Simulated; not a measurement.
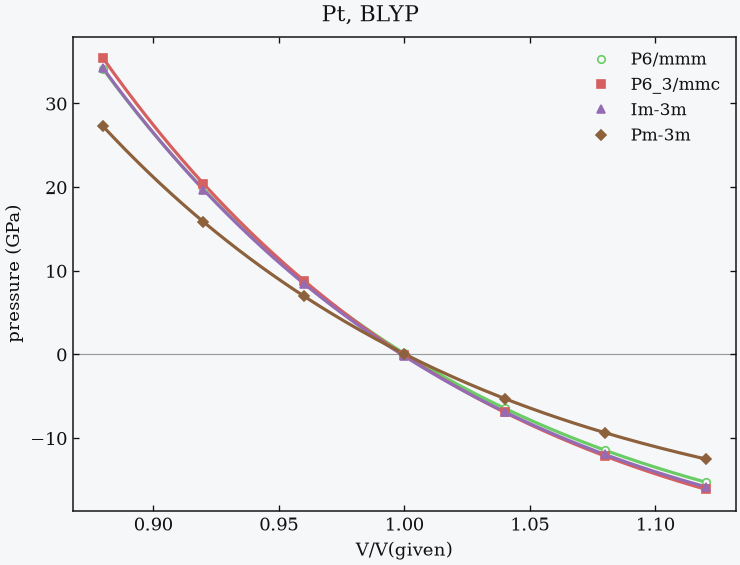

Calculation: plane-wave DFT, scalar-relativistic PAW made under PBE with cores redone for the functional, no dispersion; the given relaxed cell is scaled uniformly, energy at zero smearing counts from the unscaled cell, pressure at the given Fermi-Dirac smearing is positive in compression. Level: BLYP, no spin polarisation.

```tsv
setting	value
wave cutoff	420 eV
smearing width	0.1 eV
```

**Figure.** Pressure against V/V(given), with one curve for each structure, for Pt.

Settings that differ: P6/mmm: k mesh 9×9×13; P6_3/mmc: k mesh 14×14×4; Im-3m: k mesh 15×15×15; Pm-3m: k mesh 13×13×13; V(given) differs: P6/mmm 17.05 Å³/atom, P6_3/mmc 16.71 Å³/atom, Im-3m 16.86 Å³/atom, Pm-3m 19.21 Å³/atom.

The fitted equilibrium volumes, smallest first, are P6_3/mmc 16.68, Im-3m 16.81, P6/mmm 17.04, Pm-3m 19.18 Å³/atom. The fitted bulk moduli, smallest first, are Pm-3m 152, P6/mmm 187, Im-3m 193, P6_3/mmc 197 GPa. For P6/mmm, the pressure falls from 34.13 GPa at V/V(given) 0.88 to −15.27 GPa at 1.12, and changes sign near 1.00. For P6_3/mmc, the pressure falls from 35.43 GPa at V/V(given) 0.88 to −16.12 GPa at 1.12, and changes sign near 1.00. For Im-3m, the pressure falls from 34.22 GPa at V/V(given) 0.88 to −15.83 GPa at 1.12, and changes sign near 1.00.

Time and hardware: 28 timed runs behind this (BLYP equation of state) took 0.46 to 22 s of wall time each (median 3.2 s), on 2 threads of various AMD EPYC, Arm Neoverse and Intel Xeon processors. The hosts were shared with other jobs. The program was a development build.
